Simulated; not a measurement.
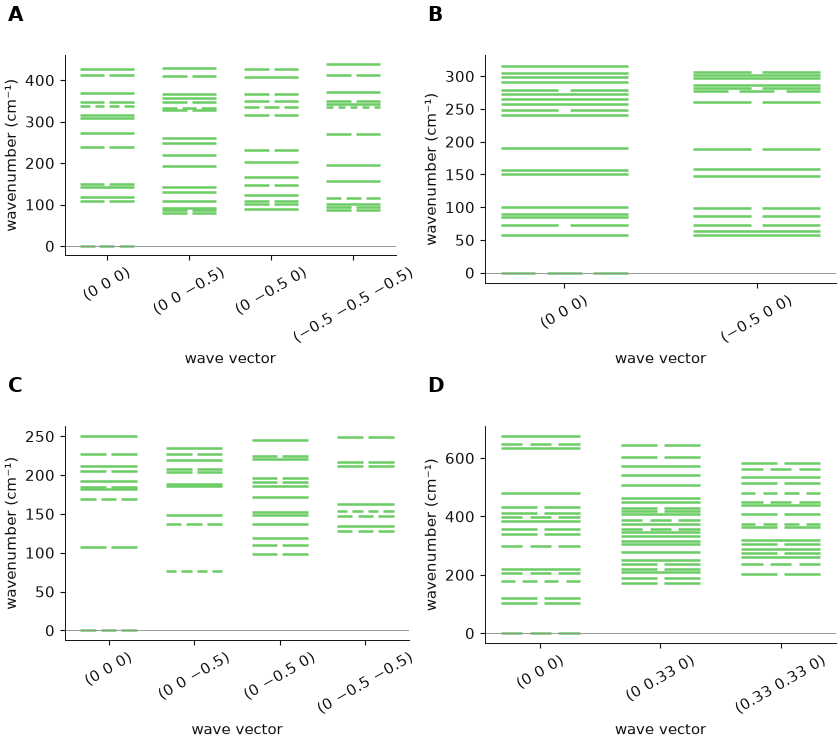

Each panel shows the phonon frequencies at several wave vectors (in fractions of the reciprocal vectors of the given cell) for one of these solids: AlGa₃P₄, I-42m (No. 121), 20.9 Å³/atom; Cu₅Ni, P-62m (No. 189), 11.8 Å³/atom; Sc₅AlN₆, P-3m1 (No. 164), 11.0 Å³/atom; Zn₃CdS₄, Pmm2 (No. 25), 21.5 Å³/atom.

Method: harmonic phonon frequencies at the irreducible points of a q mesh with atoms at rest in the given cell, q in fractions of the reciprocal cell vectors, no long-range term at q = 0, imaginary frequencies are negative, the first points where there are many; plane waves with PAW datasets. Level: PBE, no spin polarisation.

**Which panel belongs to which solid?**

A is AlGa₃P₄ (modes from 0.0 to 438.0 cm⁻¹); B is Zn₃CdS₄ (modes from 0.0 to 316.0 cm⁻¹); C is Cu₅Ni (modes from 0.0 to 250.2 cm⁻¹); D is Sc₅AlN₆ (modes from 0.0 to 674.8 cm⁻¹).

For AlGa₃P₄, limits of the calculation: response not fully shown to be converged on the k mesh.

For Cu₅Ni, limits of the calculation: metal sensitive to the k mesh; no spin polarisation, a magnetic state may lie lower.

For Sc₅AlN₆, limits of the calculation: a crossing between the sampled k points may be missed; vibrations at or below zero.

For Zn₃CdS₄, limits of the calculation: response not fully shown to be converged on the k mesh; vibrations at or below zero.

Cost: 4 timed runs behind this (PBE phonon) took 7.8 to 53 min of wall time each, on 4 threads of Arm Neoverse V1 or Intel Xeon 6975P-C (Granite Rapids). Launch command: `dft run input.yaml --threads 4 --pin off --max-ram 8192MiB --backend cpu --events-out ev --progress --plain --runs-dir out`. The hosts were shared with other jobs. The program was a development build.
